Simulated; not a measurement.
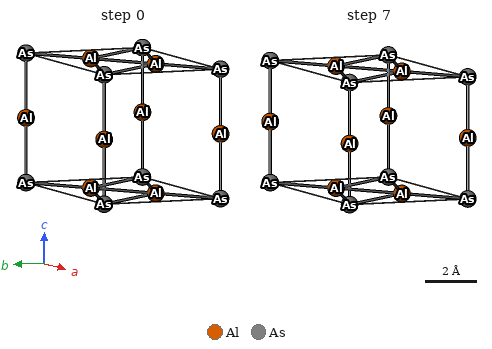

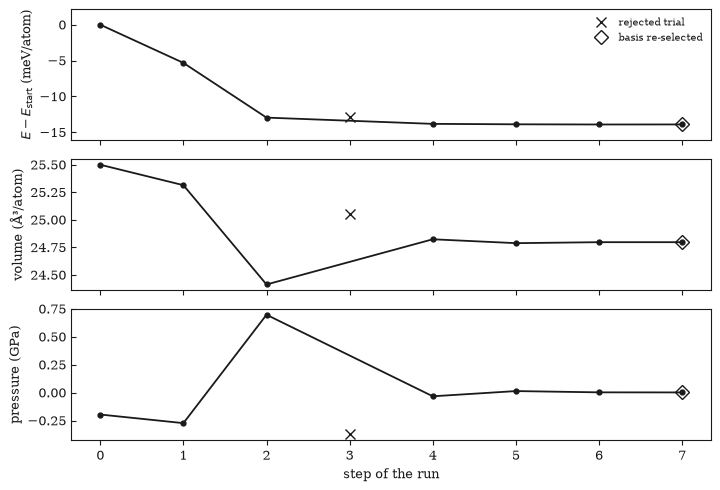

First and last geometry of a relaxation of a crystal of Al₃As (a generated structure, set up in P6/mmm), with the history of the run. Style: ball-and-stick. Shown: the cell of the calculation, from a free direction.

Method: DFT PBE, scalar-relativistic, plane waves, PAW.

Input
```yaml
crystal:
  lattice:
    - [4.714068075, 0.0, 0.0]
    - [-2.3570340375, 4.0825027081, 0.0]
    - [0.0, 0.0, 5.2999602414]
  atoms:
    - { symbol: Al, position: [0.0, 0.0, 0.5] }
    - { symbol: Al, position: [0.3333333333, 0.6666666667, 0.0] }
    - { symbol: Al, position: [0.6666666667, 0.3333333333, 0.0] }
    - { symbol: As, position: [0.0, 0.0, 0.0] }
basis:
  ecutwfc: 420
kpoints:
  mp_grid: { grid: [12, 12, 10] }
hamiltonian:
  xc: pbe
scf:
  occupations: { method: gaussian, width: 0.1 }
output:
  forces: true
  stress: true
  eigenvalues: true
relax:
  adjacent_minimum: "off"
  f_tol: 0.01
  max_steps: 80
  cell: { stress_tol: 0.05 }
```

Launched with:
```bash
dft run input.yaml --threads 1 --pin off --max-ram 2560MiB --backend cpu --events-out ev --progress --plain --runs-dir out
```

Did the run converge, and what did it change?

Answer. It converged. Over 5 accepted moves (7 points after the start) the energy falls by 13.9 meV per atom. All forces vanish by symmetry, so only the cell relaxes. The pressure goes from −0.20 to 0.00 GPa. The line search rejected the trial step at point 3 of the run, counted from 0. At 1 point the geometry stayed and the basis and grid were re-selected for the new cell (energy shift of less than 0.05 meV per atom at most each time). The atoms keep their places relative to the cell (all moves are under 0.005 Å). The drawn cell changes as follows: a = b 4.714 → 4.787 Å (+1.5 %), c 5.300 → 4.999 Å (−5.7 %); the volume changes by −2.8 %. Some distances before and after: Al1–As4 2.650 → 2.499 Å, Al2–As4 2.722 → 2.764 Å, Al2–Al3 2.722 → 2.764 Å. The space group stays P6/mmm (No. 191). Cost: 82 s on 1 thread of Arm Neoverse V2 (shared host), peak memory 0.46 GiB.
